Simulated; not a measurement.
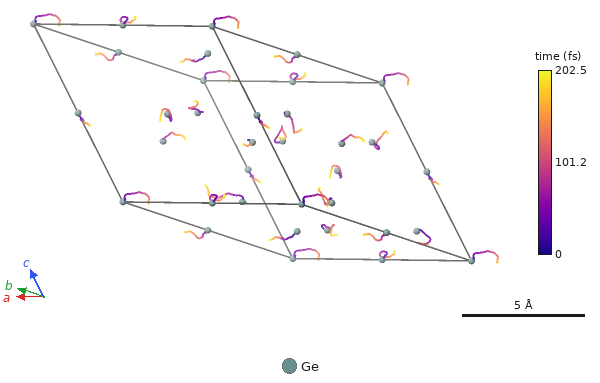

First-principles dynamics of a 16-atom cell of Ge, 202 fs long. The cell was cut from the diamond crystal. Lines trace each atom's path, coloured by time; spheres stand at the starting positions. Seen from a free direction in the reduced simulation cell.

Theory: DFT PBE-D3(BJ), scalar-relativistic, plane waves, PAW. Settings: plane-wave cutoff 420 eV; k-point mesh 2 × 2 × 2; Fermi-Dirac smearing 0.36 eV; volume 1.15 times that of the reference cell; Langevin thermostat (NVT); set temperature 4200 K; time step 2.25 fs; friction 0.02 per fs.

How do the atoms move?

Answer. Root-mean-square distances from the starting positions over the second half, with the common drift of all atoms taken out: Ge 0.88 Å. That is a large part of the typical shortest distance between atoms in the first frame, about 2.6 Å and still growing: the atoms leave their places as in a liquid, so the crystal loses its order.

Limits of the set-up: the k-point mesh may be coarse for a cell with partly filled bands.

The run took 14 min on 2 threads of Intel(R) Xeon(R) Platinum 8488C (Sapphire Rapids), with other jobs on the host, peak memory 1.5 GiB.
